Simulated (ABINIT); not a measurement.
**Run report: CuO, geometry relaxation (part 1 of 3)**

The run: geometry relaxation of CuO (2 atoms in the cell). Method and program: Kohn-Sham DFT of a periodic cell, PBEsol, JTH PAW PBE v2.0, no spin polarisation (ABINIT 10.8.3).

The structure was built on a prototype by a generator; it need not be a known phase.

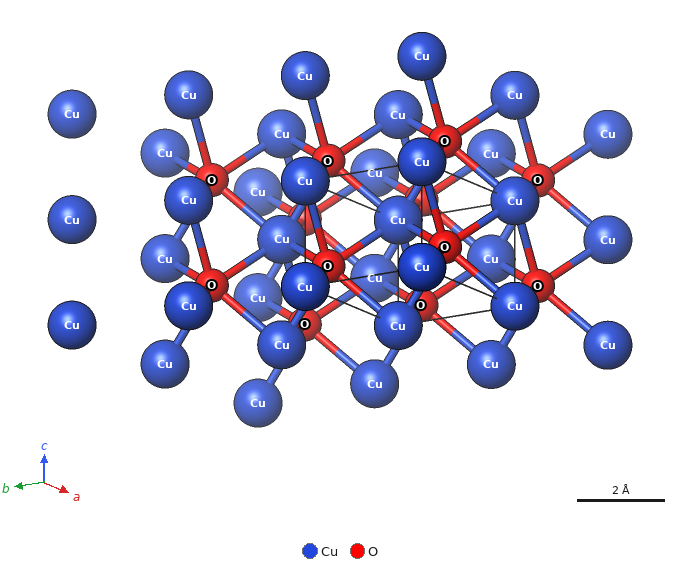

Figure 1. The input geometry (ball-and-stick view of the cell of the calculation, repeated 2 × 3 × 2, seen at an oblique angle). An atom can appear more than once, as a periodic image. Near neighbours in the periodic cell (some may lie outside the picture): Cu has 6 O at 2.14 Å; O has 6 Cu at 2.14 Å.

### Results in brief

| quantity | value |
| --- | --- |
| outcome | converged |
| space group (tolerance 0.01 Å) | P-6m2 (187) |
| electrons treated | 25 |
| free energy | −5820.2436 eV |
| Fermi energy | 6.214 eV |
| gap on the k-point mesh | none (metallic) |
| pressure | 0.00 GPa |
| final volume | 18.44 Å³ |
| largest force (length of the vector) at the end | under 0.001 eV/Å |
| final cell | a = 2.834 Å, b = 2.834 Å, c = 2.653 Å, α = 90.00°, β = 90.00°, γ = 120.00° |
| hardware | 1 thread of Intel Xeon (Granite Rapids), 64 GiB of memory available, shared host |

### Notes

The run has no spin polarisation, so a magnetic state may lie lower.

### Input file
```
# Pseudopotentials
pp_dirpath "./"
pseudos "Cu.GGA_PBE-JTH.xml, O.GGA_PBE-JTH.xml"

# Structure
acell 5.3598776583 5.3598776558 5.2309750363
rprim
     1.0000000000     0.0000000000     0.0000000000
    -0.4999999985     0.8660254047     0.0000000000
     0.0000000000     0.0000000000     1.0000000000
ntypat 2
znucl 29 8
natom 2
typat 1 2
chkprim 0
chksymtnons 0
tolsym 1.0e-6
xred
            0.0            0.0            0.0
            2/3            1/3            1/2

# Plane-wave basis
ecut 26.0
pawecutdg 48.0
pawxcdev 0
ecutsm 0.5

# k points
kptopt 1
ngkpt 8 8 8
nshiftk 1
shiftk 0.0 0.0 0.0

# Exchange and correlation
ixc -116133

# Bands and occupations
nband 17
occopt 3
tsmear 0.00183747

# SCF cycle
nstep 80
tolvrs 1.0e-10

# Output
iomode 3
prteig 0
prtebands 0
prtwf 0
prtden 0

# Relaxation
ionmov 2
optcell 2
ntime 50
tolmxf 2.0e-5
dilatmx 1.08
```

Launch command:
```bash
abinit run.abi > log 2>&1
```

### What the program printed
```
.Version 10.8.3 of ABINIT
 Symmetries : space group P-6 m 2 (#187); Bravais hP (primitive hexag.)
================================================================================
 Values of the parameters that define the memory need of the present run
     intxc =       0    ionmov =       2      iscf =      17    lmnmax =      18
     lnmax =       6     mgfft =      30  mpssoang =       3    mqgrid =    3001
     natom =       2  nloc_mem =       2    nspden =       1   nspinor =       1
    nsppol =       1      nsym =      12    n1xccc =       1    ntypat =       2
    occopt =       3   xclevel =       2
       mpw =        1059          nfft =       24300          nkpt =          50
 PAW method is used; the additional fine FFT grid is defined by:
   mgfftf=        40    nfftf =     57600
================================================================================
================================================================================

--------------------------------------------------------------------------------
------------- Echo of variables that govern the present computation ------------
--------------------------------------------------------------------------------
 -outvars: echo values of preprocessed input variables --------
            acell      5.3598776583E+00  5.3598776558E+00  5.2309750363E+00 Bohr
              amu      6.35460000E+01  1.59994000E+01
          chkprim           0
      chksymtnons           0
          dilatmx      1.08000000E+00
             ecut      2.60000000E+01 Hartree
           ecutsm      5.00000000E-01 Hartree
           ionmov           2
              ixc     -116133
         kptrlatt        8    0    0      0    8    0      0    0    8
          kptrlen      4.18478003E+01
            natom           2
            nband          17
            ngfft          30      30      27
          ngfftdg          40      40      36
             nkpt          50
            nstep          80
             nsym          12
            ntime          50
           ntypat           2
           occopt           3
          optcell           2
        pawecutdg      4.80000000E+01 Hartree
         pawxcdev           0
           prtden           0
        prtebands           0
           prteig           0
            prtwf           0
            rprim      1.0000000000E+00  0.0000000000E+00  0.0000000000E+00
                      -4.9999999850E-01  8.6602540470E-01  0.0000000000E+00
                       0.0000000000E+00  0.0000000000E+00  1.0000000000E+00
          spgroup         187
           tolmxf      2.00000000E-05
           tolsym      1.00000000E-06
           tolvrs      1.00000000E-10
           tsmear      1.83747000E-03 Hartree
            typat      1  2
           useylm           1
           xangst      0.0000000000E+00  0.0000000000E+00  0.0000000000E+00
                       1.4181625557E+00  8.1877653281E-01  1.3840563891E+00
            xcart      0.0000000000E+00  0.0000000000E+00  0.0000000000E+00
                       2.6799388322E+00  1.5472634053E+00  2.6154875181E+00
             xred      0.0000000000E+00  0.0000000000E+00  0.0000000000E+00
                       6.6666666667E-01  3.3333333333E-01  5.0000000000E-01
            znucl       29.00000    8.00000

================================================================================

 chkinp: Checking input parameters for consistency.

================================================================================
== DATASET  1 ==================================================================

--- !DatasetInfo
iteration_state: {dtset: 1, }
dimensions: {natom: 2, nkpt: 50, mband: 17, nsppol: 1, nspinor: 1, nspden: 1, mpw: 1059, }
cutoff_energies: {ecut:  26.0, pawecutdg:  48.0, }
electrons: {nelect:   2.50000000E+01, charge:   0.00000000E+00, occopt:   3.00000000E+00, tsmear:   1.83747000E-03, }
meta: {optdriver: 0, ionmov: 2, optcell: 2, iscf: 17, paral_kgb: 0, }
...

 Real(R)+Recip(G) space primitive vectors, cartesian coordinates (Bohr,Bohr^-1):
 R(1)=  5.3598777  0.0000000  0.0000000  G(1)=  0.1865714  0.1077171  0.0000000
 R(2)= -2.6799388  4.6417902  0.0000000  G(2)=  0.0000000  0.2154341  0.0000000
 R(3)=  0.0000000  0.0000000  5.2309750  G(3)=  0.0000000  0.0000000  0.1911689
 Unit cell volume ucvol=  1.3014367E+02 bohr^3
 Angles (23,13,12)=  9.00000000E+01  9.00000000E+01  1.20000000E+02 degrees

 Coarse grid specifications (used for wave-functions):

 getcut: wavevector=  0.0000  0.0000  0.0000  ngfft=  30  30  27
         ecut(hartree)=     30.326   => boxcut(ratio)=   2.00500

 Fine grid specifications (used for densities):

 getcut: wavevector=  0.0000  0.0000  0.0000  ngfft=  40  40  36
         ecut(hartree)=     55.987   => boxcut(ratio)=   2.04320

--- Pseudopotential description ------------------------------------------------
- pspini: atom type   1  psp file is ./Cu.GGA_PBE-JTH.xml
 Pseudopotential format is: paw10
 basis_size (lnmax)=  6 (lmn_size= 18), orbitals=   0   0   1   1   2   2
 Spheres core radius: rc_sph= 2.00090475
 Shapefunction is SIN type: shapef(r)=[sin(pi*r/rshp)/(pi*r/rshp)]**2
 Radius for shape functions =  1.80603571
 Compensation charge density is not taken into account in XC energy/potential

- pspini: atom type   2  psp file is ./O.GGA_PBE-JTH.xml
 Pseudopotential format is: paw10
 basis_size (lnmax)=  4 (lmn_size=  8), orbitals=   0   0   1   1
 Spheres core radius: rc_sph= 1.41465230
 Shapefunction is SIN type: shapef(r)=[sin(pi*r/rshp)/(pi*r/rshp)]**2
 Radius for shape functions =  1.20231231
 Compensation charge density is not taken into account in XC energy/potential

   1.04508689E+03                                ecore*ucvol(ha*bohr**3)
--------------------------------------------------------------------------------

================================================================================

=== [ionmov= 2] Broyden-Fletcher-Goldfarb-Shanno method (forces)
================================================================================

--- Iteration: ( 1/50) Internal Cycle: (1/1)
--------------------------------------------------------------------------------

---SELF-CONSISTENT-FIELD CONVERGENCE--------------------------------------------

--- !BeginCycle
iteration_state: {dtset: 1, itime: 1, icycle: 1, }
solver: {iscf: 17, nstep: 80, nline: 4, wfoptalg: 10, }
tolerances: {tolvrs: 1.00E-10, }
...

     iter   Etot(hartree)      deltaE(h)  residm     nres2
 ETOT  1  -209.24967290802    -2.092E+02 5.605E+01 1.815E+01
 ETOT  2  -214.02011306161    -4.770E+00 1.334E-01 7.245E+01
 ETOT  3  -213.91398722401     1.061E-01 1.549E-01 1.264E+01
 ETOT  4  -213.89484207274     1.915E-02 9.012E-02 2.022E+00
 ETOT  5  -213.88989191306     4.950E-03 3.822E-03 5.195E-01
 ETOT  6  -213.88847768508     1.414E-03 3.072E-03 1.204E-01
 ETOT  7  -213.88839292093     8.476E-05 1.568E-02 6.984E-03
 ETOT  8  -213.88838176779     1.115E-05 5.785E-04 2.886E-03
 ETOT  9  -213.88838022764     1.540E-06 5.756E-04 2.055E-04
 ETOT 10  -213.88838027489    -4.725E-08 3.938E-04 1.223E-05
 ETOT 11  -213.88838027678    -1.886E-09 3.097E-04 2.336E-06
 ETOT 12  -213.88838027409     2.693E-09 2.117E-04 6.652E-08
 ETOT 13  -213.88838027414    -5.414E-11 6.355E-04 1.919E-08
 ETOT 14  -213.88838027412     1.896E-11 3.284E-04 6.911E-10
 ETOT 15  -213.88838027412    -7.105E-13 9.057E-04 8.017E-11

 At SCF step   15       nres2   =  8.02E-11 < tolvrs=  1.00E-10 =>converged.

 Cartesian components of stress tensor (hartree/bohr^3)
  sigma(1 1)=  1.77696112E-04  sigma(3 2)=  0.00000000E+00
  sigma(2 2)=  1.77696039E-04  sigma(3 1)=  0.00000000E+00
  sigma(3 3)=  5.67578559E-04  sigma(2 1)= -1.23844532E-10

--- !ResultsGS
iteration_state: {dtset: 1, itime: 1, icycle: 1, }
comment   : Summary of ground state results
lattice_vectors:
- [  5.3598777,   0.0000000,   0.0000000, ]
- [ -2.6799388,   4.6417902,   0.0000000, ]
- [  0.0000000,   0.0000000,   5.2309750, ]
lattice_lengths: [   5.35988,    5.35988,    5.23098, ]
lattice_angles: [ 90.000,  90.000, 120.000, ] # degrees, (23, 13, 12)
lattice_volume:   1.3014367E+02
convergence: {deltae: -7.105E-13, res2:  8.017E-11, residm:  9.057E-04, diffor: null, }
etotal    :  -2.13888380E+02
entropy   :   0.00000000E+00
fermie    :   2.05255904E-01
cartesian_stress_tensor: # hartree/bohr^3
- [  1.77696112E-04,  -1.23844532E-10,   0.00000000E+00, ]
- [ -1.23844532E-10,   1.77696039E-04,   0.00000000E+00, ]
- [  0.00000000E+00,   0.00000000E+00,   5.67578559E-04, ]
pressure_GPa:  -9.0516E+00
xred      :
- [  0.0000E+00,   0.0000E+00,   0.0000E+00, Cu]
- [  6.6667E-01,   3.3333E-01,   5.0000E-01,  O]
cartesian_forces: # hartree/bohr
- [  1.28606886E-26,  -2.22753662E-26,  -0.00000000E+00, ]
- [ -1.28606886E-26,   2.22753662E-26,  -0.00000000E+00, ]
force_length_stats: {min:   2.57213773E-26, max:   2.57213773E-26, mean:   2.57213773E-26, }
...

 Integrated electronic density in atomic spheres:
 ------------------------------------------------
 Atom  Sphere_radius  Integrated_density
    1        2.00090         17.22814994
    2        1.41465          4.42613874

---OUTPUT-----------------------------------------------------------------------

 Cartesian coordinates (xcart) [bohr]
  0.00000000000000E+00  0.00000000000000E+00  0.00000000000000E+00
  2.67993883224660E+00  1.54726340533556E+00  2.61548751815000E+00
 Reduced coordinates (xred)
  0.00000000000000E+00  0.00000000000000E+00  0.00000000000000E+00
  6.66666666666667E-01  3.33333333333333E-01  5.00000000000000E-01
 Cartesian forces (fcart) [Ha/bohr]; max,rms= 2.22754E-26 1.48502E-26 (free atoms)
  1.28606886401611E-26 -2.22753661576620E-26 -0.00000000000000E+00
 -1.28606886401611E-26  2.22753661576620E-26 -0.00000000000000E+00
 Gradient of E wrt nuclear positions in reduced coordinates (gred)
 -6.89317177127523E-26  1.37863435425505E-25 -0.00000000000000E+00
  6.89317177127523E-26 -1.37863435425505E-25 -0.00000000000000E+00
 Scale of Primitive Cell (acell) [bohr]
  5.35987765830000E+00  5.35987765580000E+00  5.23097503630000E+00
 Real space primitive translations (rprimd) [bohr]
  5.35987765830000E+00  0.00000000000000E+00  0.00000000000000E+00
 -2.67993881986018E+00  4.64179021600668E+00  0.00000000000000E+00
  0.00000000000000E+00  0.00000000000000E+00  5.23097503630000E+00
 Unitary Cell Volume (ucvol) [Bohr^3]=  1.30143665076410E+02
 Angles (23,13,12)= [degrees]
  9.00000000000000E+01  9.00000000000000E+01  1.19999999899342E+02
 Lengths [Bohr]
  5.35987765830000E+00  5.35987765602994E+00  5.23097503630000E+00
 Stress tensor in cartesian coordinates (strten) [Ha/bohr^3]
  1.77696112118403E-04 -1.23844532006783E-10  0.00000000000000E+00
 -1.23844532006783E-10  1.77696039003805E-04  0.00000000000000E+00
  0.00000000000000E+00  0.00000000000000E+00  5.67578558524587E-04
 Total energy (etotal) [Ha]= -2.13888380274123E+02

--- Iteration: ( 2/50) Internal Cycle: (1/1)
--------------------------------------------------------------------------------

---SELF-CONSISTENT-FIELD CONVERGENCE--------------------------------------------

--- !BeginCycle
iteration_state: {dtset: 1, itime: 2, icycle: 1, }
solver: {iscf: 17, nstep: 80, nline: 4, wfoptalg: 10, }
tolerances: {tolvrs: 1.00E-10, }
...

     iter   Etot(hartree)      deltaE(h)  residm     nres2
 ETOT  1  -213.92993840021    -2.139E+02 2.152E+01 3.141E+01
 ETOT  2  -214.04800233705    -1.181E-01 5.049E-02 1.164E+02
 ETOT  3  -213.88520330466     1.628E-01 9.929E-02 6.356E-01
 ETOT  4  -213.89008428818    -4.881E-03 1.830E-03 7.931E-01
 ETOT  5  -213.88963291266     4.514E-04 2.321E-02 1.909E-01
 ETOT  6  -213.88951419167     1.187E-04 3.486E-04 8.320E-03
 ETOT  7  -213.88952161993    -7.428E-06 4.992E-04 4.316E-04
 ETOT  8  -213.88952138977     2.302E-07 3.332E-04 8.801E-05
 ETOT  9  -213.88952134189     4.788E-08 3.741E-04 1.642E-06
 ETOT 10  -213.88952135888    -1.699E-08 2.265E-04 3.482E-06
 ETOT 11  -213.88952135613     2.755E-09 2.550E-04 1.103E-07
 ETOT 12  -213.88952135601     1.212E-10 1.482E-04 1.019E-08
 ETOT 13  -213.88952135601     2.842E-13 1.509E-04 1.865E-10
 ETOT 14  -213.88952135601    -1.108E-12 8.545E-05 5.317E-11

 At SCF step   14       nres2   =  5.32E-11 < tolvrs=  1.00E-10 =>converged.

 Cartesian components of stress tensor (hartree/bohr^3)
  sigma(1 1)=  5.07220474E-05  sigma(3 2)=  0.00000000E+00
  sigma(2 2)=  5.07219702E-05  sigma(3 1)=  0.00000000E+00
  sigma(3 3)=  3.17266214E-04  sigma(2 1)= -1.30667637E-10
```
